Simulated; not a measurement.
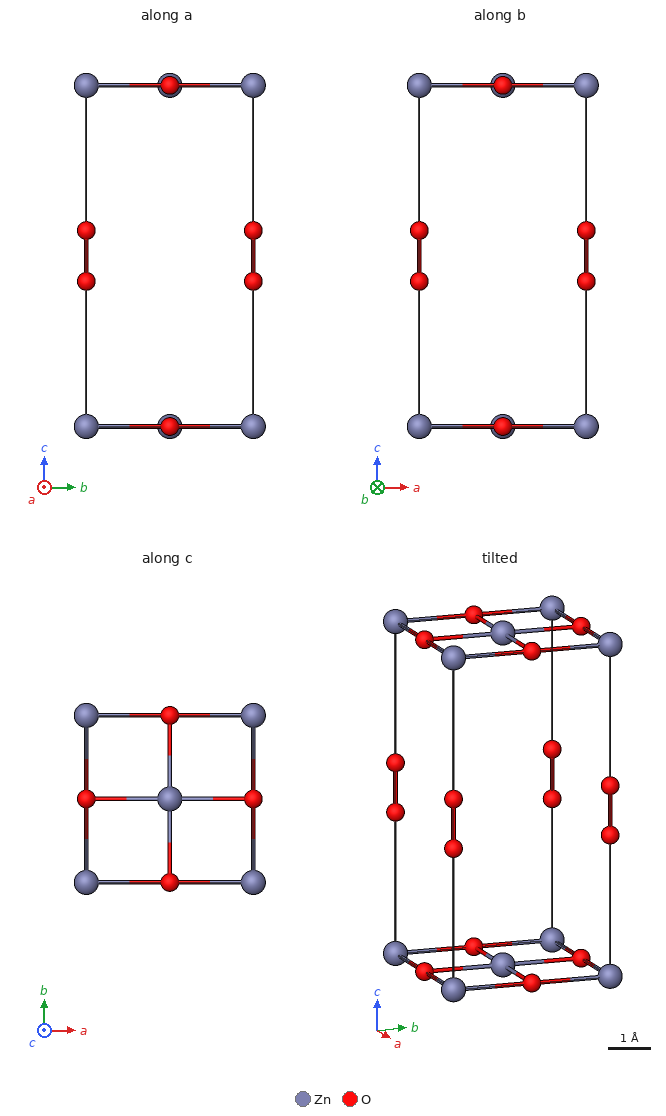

Shown here is a ball-and-stick view of the crystal, taken along the a axis, along the b axis, along the c axis and slightly off an axis. The parallelepiped is the conventional unit cell.

Lattice parameters: a = 4.020 Å, b = 4.020 Å, c = 8.211 Å, α = 90.00°, β = 90.00°, γ = 90.00°. Put a along x and b in the xy plane.

Reconstruct the structure as a POSCAR file, with free fractional coordinates to two decimals.

```
Zn O
1.0
     4.020    0.000    0.000
     0.000    4.020    0.000
     0.000    0.000    8.211
Zn O
2 4
Direct
  0.50 0.50 0.00
  0.00 0.00 0.00
  0.50 0.00 0.00
  0.00 0.50 0.00
  0.00 0.00 0.43
  0.00 0.00 0.57
```

The structure was taken from a random cell made by a generator, so it need not be a real form of the compound. Earlier steps of the study may have refined or changed the cell and positions. An electronic-structure calculation with the program was run on it.

Run time: the PBE single point behind this (12 atoms in its input) took 60 s (wall time) on one thread of Intel Xeon 6975P-C (Granite Rapids), with a peak memory of 1.1 GiB. The host was shared, and the program was a development build.
